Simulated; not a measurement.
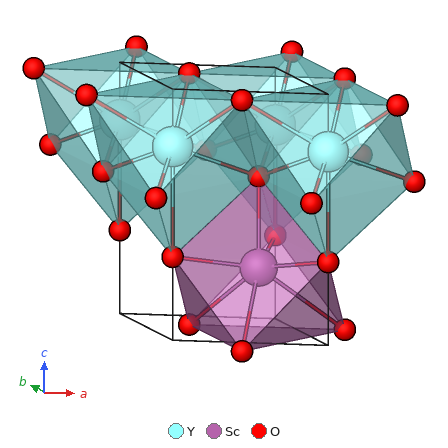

System: YScO₃, space group P3m1 (No. 156) (cell built by us, not taken from a database). The picture shows the conventional cell.

Structure:
```
CELL_PARAMETERS angstrom
3.50990 0.00000 0.00000
-1.75495 3.03966 0.00000
0.00000 0.00000 5.66377
ATOMIC_POSITIONS crystal
Y 0.00000 0.00000 0.77140
Sc 0.66667 0.33333 0.26789
O 0.00000 0.00000 0.33183
O 0.66667 0.33333 0.63054
O 0.33333 0.66667 0.99835
```

Calculation: perturbation theory at the zone centre of a relaxed insulator, optical modes (intensities summed over a level), dielectric tensors and Born charges, a negative frequency is imaginary, spin-unpolarised plane waves. Level: PBEsol.

- periodic directions: 3
- potentials: PAW
- wave cutoff: 420 eV
- k mesh: 6×6×4

Predict the infrared spectrum of the zone-centre phonons.

The strongest infrared line is at 256.6 cm⁻¹, followed by 467.8 (83 % of it), 197.8 (37 % of it) and 312.9 (31 % of it).

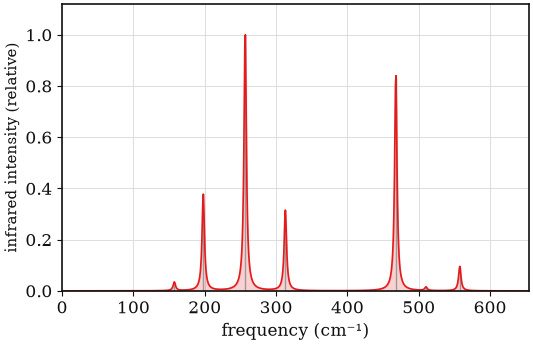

Lines are broadened by Lorentzians of 4 cm⁻¹ full width; the spectrum is scaled to its strongest line. These are zero-field (TO) frequencies; inactive modes don't show.

Timing: the PBEsol phonon run behind this needed 51 s of wall time on 4 threads of Arm Neoverse V2, with a peak memory of 0.64 GiB. Command: `dft run input.yaml --threads 4 --pin off --max-ram 6451MiB --backend cpu --events-out ev --progress --plain --runs-dir out`. The host was shared, and the program was a development build.
